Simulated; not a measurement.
# Run report: Cu, geometry relaxation (part 2 of 2)

Continued. System: Cu (P6/mmm, 1 atom in the cell). Method: DFT, PBE, PAW with the program's default frozen-core files, scalar-relativistic, no spin polarisation; cutoff 420 eV, 17×17×16 k-mesh, Fermi–Dirac smearing of 0.05 eV. The structure was built on a prototype by a generator; it need not be a known phase. It belongs to a series of runs on one base structure; here: cell relaxed at zero pressure.

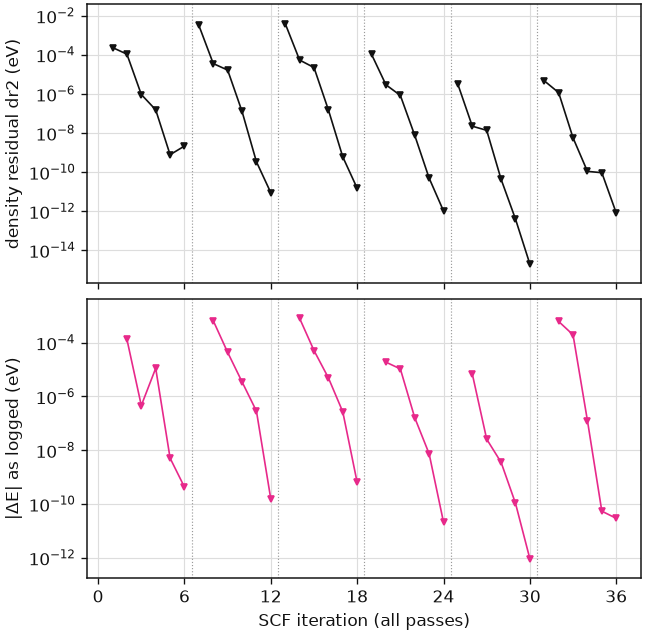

*Convergence of the self-consistent field: density residual dr2 and size of the energy change against the SCF iteration. The dotted lines part the SCF passes of the relaxation: geometry steps, rejected trials and re-solves on a re-selected basis.*

The 6 passes take 6 iterations each, 36 in all.

```
basis re-selected at this cell: Δ(F+E_penalty+E_count) = -3.403e-4 eV, ΔP = -0.019 GPa vs the last step (what re-selecting the basis moved, of the pressure what is left beyond the Pulay correction that the steps carried, after the strain that the cell walked since its last selection, with what the two solves' SCF thresholds leave and, on support functions, any second-order correction that the steps lacked; it is no measure of the basis error at this ecutwfc). The dense FFT grid was sized anew with the basis: this SCF ran on 18×18×18 points, the steps before it on 18×18×16, so part of this shift can come from that change (see relax.cell in the input reference). This SCF's stress stands 1.92e-2 GPa from its target on what of the cell is left free (relax.cell.stress_tol is 5.00e-2 GPa) and its largest allowed force component is 0.00e0 eV/Å (relax.f_tol is 5.00e-3 eV/Å): within both
SCF converged after 6 iterations
Free energy (F): -6624.910535 eV
Harris-Foulkes:  -6624.910535 eV  (|F-HF|=0.00e0)
Internal energy: -6624.908126 eV  (E = F + TS)
E sigma→0 (E₀):  -6624.909330 eV
Entropy (-TS):   -0.002409 eV (-2.409 meV/atom)
Fermi energy:    14.712772 eV
--- Per-component energies (eV) ---
  E_band       = -393.937343
  E_kinetic    = 299.789260
  E_local      = -4291.670928  (includes V_loc(G=0)·N_el)
  E_nonlocal   = 391.225324
  E_hartree    = 1887.951707
  E_xc         = -89.015316
  E_vxc        = -114.832108  (∫ρ·V_xc dr)
  E_paw        = -1664.225721  (= ΣΔE_a)
  E_vpaw       = -454.352510  (= ΣTr[D̂ρ^β])
  E_aug_tail   = 0.000268  (compensation charges beyond the density's cutoff)
  E_ewald      = -3158.962720
  E_smearing   = -0.002409  (= −TS)
  E_closure    = 0.000000  (closes the sum)
  Σ components = -6624.910535   (vs F -6624.910535, Δ=0.00e0)
--- Forces (eV/Å), atoms counted from 1 ---
  atom   1  Cu     0.00000000    -0.00000000     0.00000000
  max |Σ_I F_I| component: 4.11e-32 eV/Å
--- Stress (GPa, compression-positive) ---
       -0.018861      -0.000000       0.000000
       -0.000000      -0.018861       0.000000
        0.000000       0.000000      -0.019225
  P = ⅓ Tr σ = -0.0190 GPa (-0.190 kbar)
--- Band table (eV; the first three rows and the last of 297) ---
  k-point 0: bands = ["-97.6472", "-54.9756", "-54.9756", "-54.9387", "6.1062", "10.7398", "11.9686", "11.9686", "13.3061", "13.3061", "31.2317", "35.7048", "37.2181", "38.2168"]
  k-point 1: bands = ["-97.6468", "-54.9753", "-54.9753", "-54.9427", "6.2095", "10.7759", "11.9753", "11.9753", "13.2797", "13.2797", "29.8193", "37.2141", "37.3110", "38.3658"]
  k-point 2: bands = ["-97.6458", "-54.9744", "-54.9744", "-54.9541", "6.5149", "10.8819", "11.9942", "11.9942", "13.2050", "13.2050", "27.4006", "37.5887", "38.8081", "38.8081"]
  k-point 296: bands = ["-97.6228", "-55.0508", "-55.0374", "-55.0264", "11.0593", "11.3622", "11.9299", "12.2777", "13.6319", "22.4330", "22.9076", "24.4608", "26.7999", "27.7741"]
--- Relaxed structure (5 steps of the walk, 5 accepted, 1 SCFs on fresh bases) ---
  F+E_penalty+E_count = -6624.91053494 eV   max|allowed force component| = 0.000e0 eV/Å   (the final SCF, on the basis selected at the relaxed cell)
  cell:  # Å, volume = 13.0109 Å³
    - [2.4898065851754123, -2.897301117471233e-11, 0.0]
    - [-1.244903292562615, 2.156235753286177, 0.0]
    - [0.0, 0.0, 2.423518983194385]
  atoms:
    - { symbol: Cu, position: [0.0, 0.0, 0.0] }
```

### File rho_z.tsv
```
# z_ang	rho[e/angstrom^3]
# format = dft-planar-average/11
# lattice	2.489806585	-0.000000000	0.000000000
# lattice	-1.244903293	2.156235753	0.000000000
# lattice	0.000000000	0.000000000	2.423518983
# sites	1
# site	29	0.000000000	0.000000000	0.000000000
0.000000	4.955204e0
0.134640	4.277863e0
0.269280	2.833028e0
0.403920	1.564573e0
0.538560	8.117581e-1
0.673200	4.424248e-1
0.807840	2.745017e-1
0.942480	2.037880e-1
1.077120	1.745087e-1
1.211759	1.654987e-1
1.346399	1.745087e-1
1.481039	2.037880e-1
1.615679	2.745017e-1
1.750319	4.424248e-1
1.884959	8.117581e-1
2.019599	1.564573e0
2.154239	2.833028e0
2.288879	4.277863e0
```

### File v_z.tsv
```
# z_ang	v_es[eV]	v_tot[eV]
# format = dft-planar-average/11
# xc	pbe
# density_cutoff_ev	1680
# datasets	Cu=:simpson_from_first_knot:soft
# lattice	2.489806585	-0.000000000	0.000000000
# lattice	-1.244903293	2.156235753	0.000000000
# lattice	0.000000000	0.000000000	2.423518983
# sites	1
# site	29	0.000000000	0.000000000	0.000000000
0.000000	-3.691121e0	-1.842428e1
0.134640	-3.058563e0	-1.756541e1
0.269280	-1.160203e0	-1.503739e1
0.403920	1.944026e0	-1.102014e1
0.538560	5.938409e0	-5.976031e0
0.673200	1.006471e1	-7.718903e-1
0.807840	1.340392e1	3.525422e0
0.942480	1.543217e1	6.224018e0
1.077120	1.635306e1	7.368222e0
1.211759	1.662551e1	7.613959e0
1.346399	1.635306e1	7.368222e0
1.481039	1.543217e1	6.224018e0
1.615679	1.340392e1	3.525422e0
1.750319	1.006471e1	-7.718903e-1
1.884959	5.938409e0	-5.976031e0
2.019599	1.944026e0	-1.102014e1
2.154239	-1.160203e0	-1.503739e1
2.288879	-3.058563e0	-1.756541e1
```

### Trajectory as extended XYZ (Å, eV, eV/Å), 6 frames, from step=1 to step=6
```
1
Lattice="2.4807 0.0000 0.0000 -1.2404 2.1484 0.0000 0.0000 0.0000 2.3319" Properties=species:S:1:pos:R:3:forces:R:3 step=1 energy=-6624.89059 pressure_GPa=5.95
Cu    0.0000    0.0000    0.0000    0.0000   0.0000   0.0000
1
Lattice="2.4868 0.0000 0.0000 -1.2434 2.1536 0.0000 0.0000 0.0000 2.3676" Properties=species:S:1:pos:R:3:forces:R:3 step=2 energy=-6624.90359 pressure_GPa=3.09
Cu    0.0000    0.0000    0.0000    0.0000   0.0000   0.0000
1
Lattice="2.4906 0.0000 0.0000 -1.2453 2.1569 0.0000 0.0000 0.0000 2.4120" Properties=species:S:1:pos:R:3:forces:R:3 step=3 energy=-6624.90997 pressure_GPa=0.43
Cu    0.0000    0.0000    0.0000    0.0000   0.0000   0.0000
1
Lattice="2.4892 0.0000 0.0000 -1.2446 2.1557 0.0000 0.0000 0.0000 2.4235" Properties=species:S:1:pos:R:3:forces:R:3 step=4 energy=-6624.91020 pressure_GPa=0.06
Cu    0.0000    0.0000    0.0000    0.0000   0.0000   0.0000
1
Lattice="2.4898 0.0000 0.0000 -1.2449 2.1562 0.0000 0.0000 0.0000 2.4235" Properties=species:S:1:pos:R:3:forces:R:3 step=5 energy=-6624.91020 pressure_GPa=0.00
Cu    0.0000    0.0000    0.0000    0.0000   0.0000   0.0000
1
Lattice="2.4898 0.0000 0.0000 -1.2449 2.1562 0.0000 0.0000 0.0000 2.4235" Properties=species:S:1:pos:R:3:forces:R:3 step=6 energy=-6624.91053 pressure_GPa=-0.02
Cu    0.0000    0.0000    0.0000    0.0000   0.0000   0.0000
```

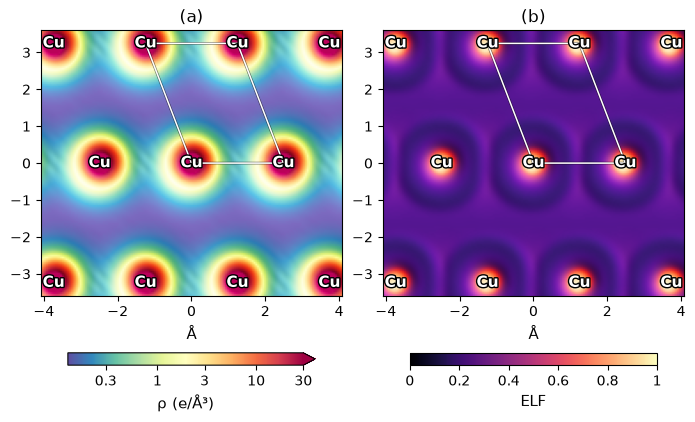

*(a) valence electron density; (b) ELF on the (011) plane of the conventional cell.*

Atoms in the plane: Cu. Cu–Cu (2.49 Å): ρ at the midpoint is about 0.29 e/Å³; the ELF is about 0.20 at the midpoint (no localised pair between them). Away from the nuclei the density in this plane falls to 0.12 e/Å³ at its lowest. The strong features right at Cu lie inside the PAW spheres (semicore, d or f shells) and say nothing about bonding. Core electrons are frozen (PAW), so the fields are smoothed inside the atomic spheres.

The run was set up as follows.

### Input file
```yaml
crystal:
  lattice:
    - [2.4807381173, 0.0, 0.0]
    - [-1.2403690586, 2.1483822297, 0.0]
    - [0.0, 0.0, 2.3318938302]
  atoms:
    - { symbol: Cu, position: [0.0, 0.0, 0.0] }
kpoints:
  mp_grid: { grid: [17, 17, 16] }
scf:
  occupations: { method: fermi_dirac, width: 0.05 }
hamiltonian:
  xc: pbe
  pseudopotentials: { kind: paw }
output:
  forces: true
  stress: true
  write_density: true
  write_potential: true
  elf: true
  volumetric_format: npy
relax:
  f_tol: 0.005
  max_steps: 40
  cell: {}
```

Launched with:
```bash
dft run input.yaml --threads 1 --pin off --max-ram 2048MiB --backend cpu --events-out ev --progress --plain --runs-dir out
```

### Key numbers

- outcome: converged
- space group (tolerance 0.01 Å): P6/mmm (191)
- electrons treated: 19
- free energy: −6624.9105 eV
- Fermi energy: 14.713 eV
- pressure: −0.02 GPa
- final volume: 13.01 Å³
- largest force (length of the vector) at the end: under 0.001 eV/Å
- final cell: a = 2.490 Å, b = 2.490 Å, c = 2.424 Å, α = 90.00°, β = 90.00°, γ = 120.00°
- hardware: 1 thread of Intel Xeon (Sapphire Rapids), 64 GiB of memory available, shared host
- wall time: 17 s
- peak memory: 0.4 GiB
